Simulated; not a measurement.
```
Sr C
1.0
     2.77560    0.00000    0.00000
    -1.38780    2.40374    0.00000
     0.00000    0.00000    9.87023
Sr C
2 4
Cartesian
  1.3878 0.8012 2.4678
  0.0000 1.6025 7.4025
  0.0000 1.6025 4.7613
  1.3878 0.8012 9.6966
  0.0000 1.6025 0.1736
  1.3878 0.8012 5.1089
```

Space group P6₃/mmc (the run itself found P-3m1); a cell that goes back to a database of computed crystals (as listed there, or changed since), not necessarily the ambient phase; started from the MoS2-164 prototype, which need not be the ambient phase.

These are results of DFT, r2SCAN+rVV10, plane waves, PAW, not measurements.

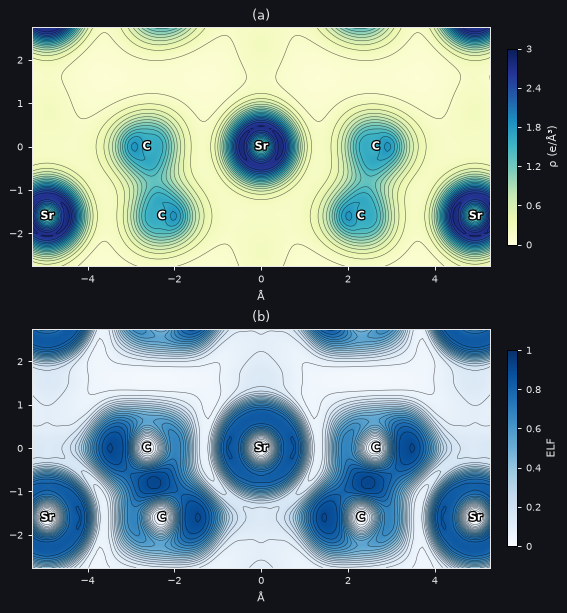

SrC$_{2}$. (a) valence pseudo-density; (b) electron localisation function on the (110) plane of the conventional cell.

In a PAW calculation such maps are meaningful between the atoms, not at the nuclei.

Interpret the plot.

Answer.
- The plane passes through Sr and C nuclei.
- C–C (1.64 Å): the density is about 1.3 e/Å³ at the midpoint; the ELF peaks at about 0.90 between the atoms.
- Sr–C (2.64 Å): the density is about 0.21 e/Å³ at the midpoint; the ELF is about 0.05 at the midpoint; no shared electron pair shows on this line.
- Sr–C (2.80 Å): ρ at the midpoint is about 0.2 e/Å³; the ELF peaks at about 0.85 in the valence shell of C, 0.7 Å from its nucleus, and drops to about 0.10 between the two atoms: no shared electron pair shows on this line.
- Between the atoms the lowest density in this plane is 0.06 e/Å³.
- The features right at Sr lie inside the PAW spheres, where the map follows smoothed inner orbitals and isn't to be read closely.

Timing: the r2SCAN+rVV10 single point behind this (6 atoms in its input) took 10 s of wall time on 2 threads of AMD EPYC 7R13 (Zen 3), with a peak memory of 0.83 GiB. Command: `dft run input.yaml --threads 2 --pin off --max-ram 20275MiB --backend cpu --events-out ev --progress --plain --runs-dir out`. The host was shared with other jobs. The program was a development build.
